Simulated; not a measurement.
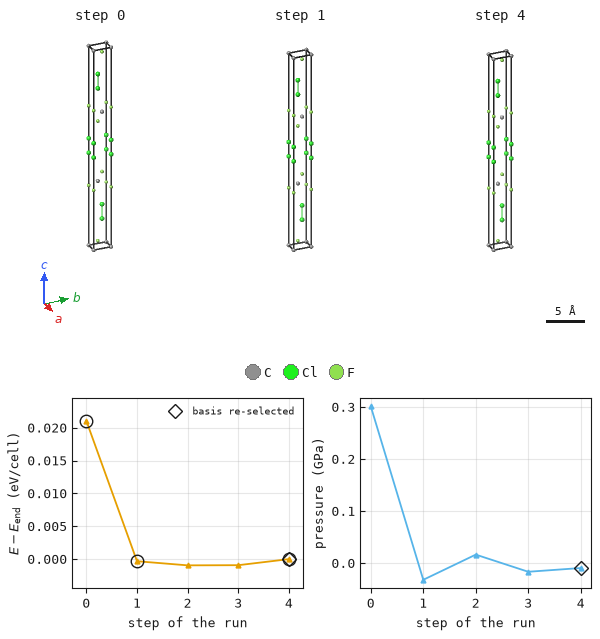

Frames of a relaxation of crystalline CCl$_{2}$F$_{2}$ (built on the CaGa2As2-166 type type), marked on the history of the run. The picture is a ball-and-stick view of the conventional cell (3 times the calculation's cell), seen slightly off an axis. Lengths and directions refer to the drawn axes.

Theory: DFT, r2SCAN+rVV10, plane waves, PAW. (plane-wave cutoff 500 eV; k-point mesh 8 × 8 × 8; occupations fermi dirac; smearing width 0.03 eV; no spin polarisation; cell and atoms relaxed; force threshold 0.01 eV/Å; at most 120 steps)

Describe the path.

Answer. The energy falls by 21.1 meV per cell of the calculation in 3 accepted moves (4 points after the start). The largest force component goes from 0.11 to 0.0022 eV/Å. Pressure: 0.30 GPa at the start and −0.01 GPa at the end. At 1 point the geometry stayed and the basis and grid were re-selected for the new cell (energy shift of 0.9 meV per cell of the calculation at most each time). The largest moves relative to the cell, 0.042 Å, are those of Cl atoms. Largest moves by element: Cl 0.042 Å, F 0.036 Å. C stays in place. The volume changes by −3.1 %, with a = b 3.162 → 3.182 Å (+0.6 %), c 27.408 → 26.237 Å (−4.3 %). The space group stays R-3m (No. 166). Energy changes below include the shifts from bases selected anew. From step 0 to 1: Cl and F atoms move most (0.04 Å), volume −2.7 %, energy −21.4 meV per cell of the calculation. From step 1 to 4: volume −0.4 %, energy +0.3 meV per cell of the calculation.

```json
{"step": "0", "E − E(0), meV/atom": "0.00", "largest force component, eV/Å": "0.1134", "pressure, GPa": "0.30", "volume, Å³/atom": "15.823", "note": ""}
{"step": "1", "E − E(0), meV/atom": "-4.27", "largest force component, eV/Å": "0.0309", "pressure, GPa": "-0.03", "volume, Å³/atom": "15.401", "note": ""}
{"step": "2", "E − E(0), meV/atom": "-4.40", "largest force component, eV/Å": "0.0074", "pressure, GPa": "0.02", "volume, Å³/atom": "15.308", "note": ""}
{"step": "3", "E − E(0), meV/atom": "-4.39", "largest force component, eV/Å": "0.0023", "pressure, GPa": "-0.02", "volume, Å³/atom": "15.339", "note": ""}
{"step": "4", "E − E(0), meV/atom": "-4.21", "largest force component, eV/Å": "0.0022", "pressure, GPa": "-0.01", "volume, Å³/atom": "15.339", "note": "same geometry, new basis"}
```

A run of the r2SCAN+rVV10 relaxation behind this (5 atoms in its input) took 41 s (wall time) on 2 threads of Arm Neoverse V2, with a peak memory of 0.71 GiB. Launch command: `dft run input.yaml --threads 2 --pin off --max-ram 2211MiB --backend cpu --events-out ev --progress --plain --runs-dir out`. The host was shared, so the time is rough. The program was a development build.
